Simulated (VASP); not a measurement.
**Si: density, localisation and related maps**

```yaml
crystal:
  lattice:
    - [2.37111, 0.00000, 0.00000]
    - [0.00000, 2.44378, 0.00000]
    - [0.00000, 0.00000, 23.80000]
  atoms:
    - { symbol: Si, position: [0.50000, 0.50000, 0.29412] }
```

Method: VASP, Kohn-Sham DFT of a periodic cell, PBE, VASP PAW PBE potentials, recommended.

In a PAW calculation such maps are meaningful between the atoms, not at the nuclei.

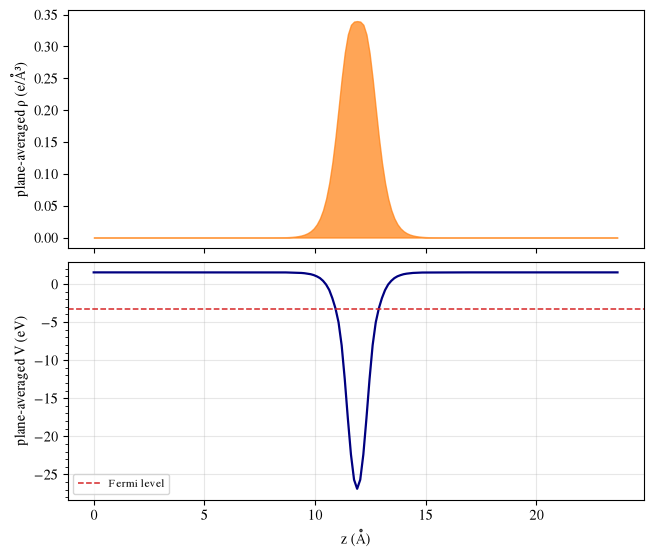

Figure 1. Plane average of the electrostatic potential (local pseudopotential plus Hartree) felt by an electron and of the valence electron density across the slab.

How far above the Fermi level of the calculation is the vacuum level?

Answer. 4.8 eV.

How thick is the slab, and how wide the vacuum?

Answer. The outermost nuclei are 0.0 Å apart, in 1 atomic plane; the rest of the cell's height, 23.8 Å, is vacuum.

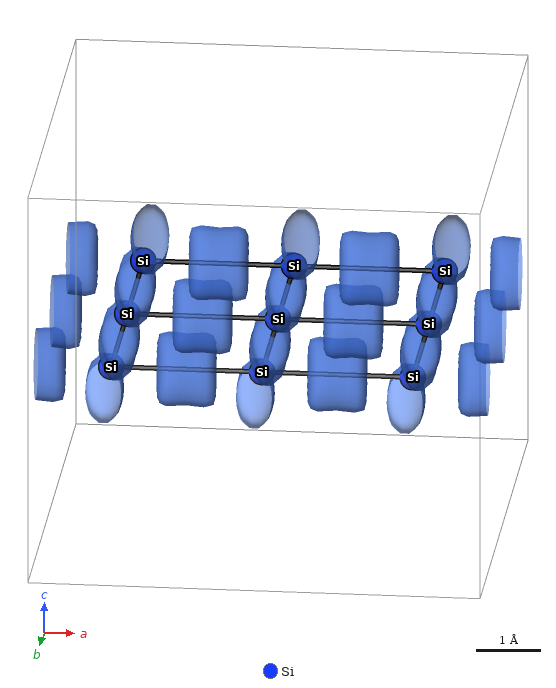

Figure 2. Isosurface of the ELF at 0.8 (blue), seen at an oblique angle. Only the valence region is drawn (cores and ρ < 0.01 e/Å³ removed). Sticks mark near contacts.

Describe the localisation domains.

Answer. The surface consists of two regions between bonded Si–Si atoms (shared pairs), counted in one cell of 1 atoms. Counts are for one cell; the picture repeats the cell along the surface. Along the contacts the grid gives the following. Si–Si (2.37 Å): the ELF peaks at about 0.85 between the atoms (a covalent bond). Si–Si (2.44 Å): the ELF peaks at about 0.85 between the atoms (localised, covalent bonding).

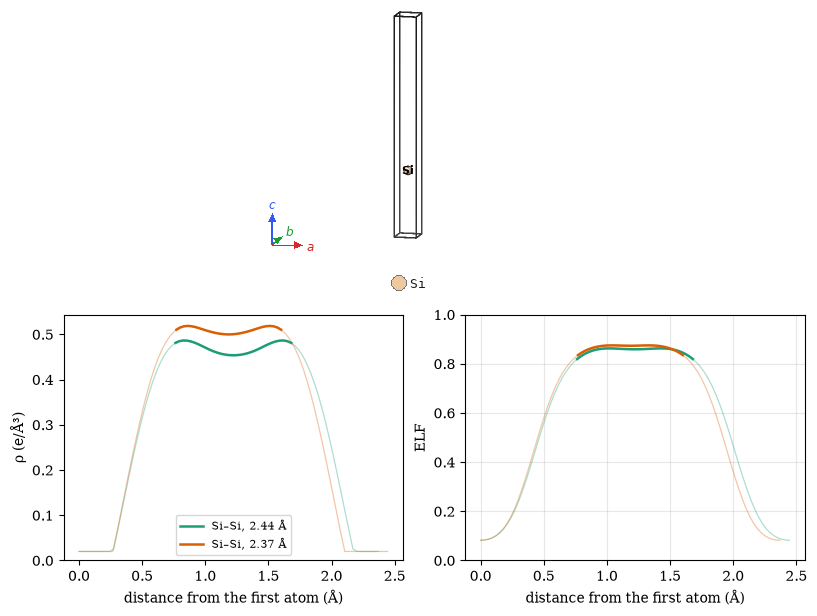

Figure 3. Valence charge density (pseudo) and electron localisation function along straight lines between neighbouring atoms. Thin, pale parts lie inside the atomic spheres. The structure is drawn too.

What can be read from the curves?

Answer. Si–Si (2.44 Å): ρ at the midpoint is about 0.45 e/Å³; the ELF peaks at about 0.85 between the atoms; a shared electron pair.
Si–Si (2.37 Å): ρ is about 0.5 e/Å³ halfway; the ELF peaks at about 0.85 between the atoms; a shared electron pair.

The PBE single point behind this took 3.6 min (wall time) on one MPI rank of Intel Xeon Platinum 8488C (Sapphire Rapids). Launch command: `mpirun -np 1 vasp_std > vasp.out`. The host was shared, so the time is rough.
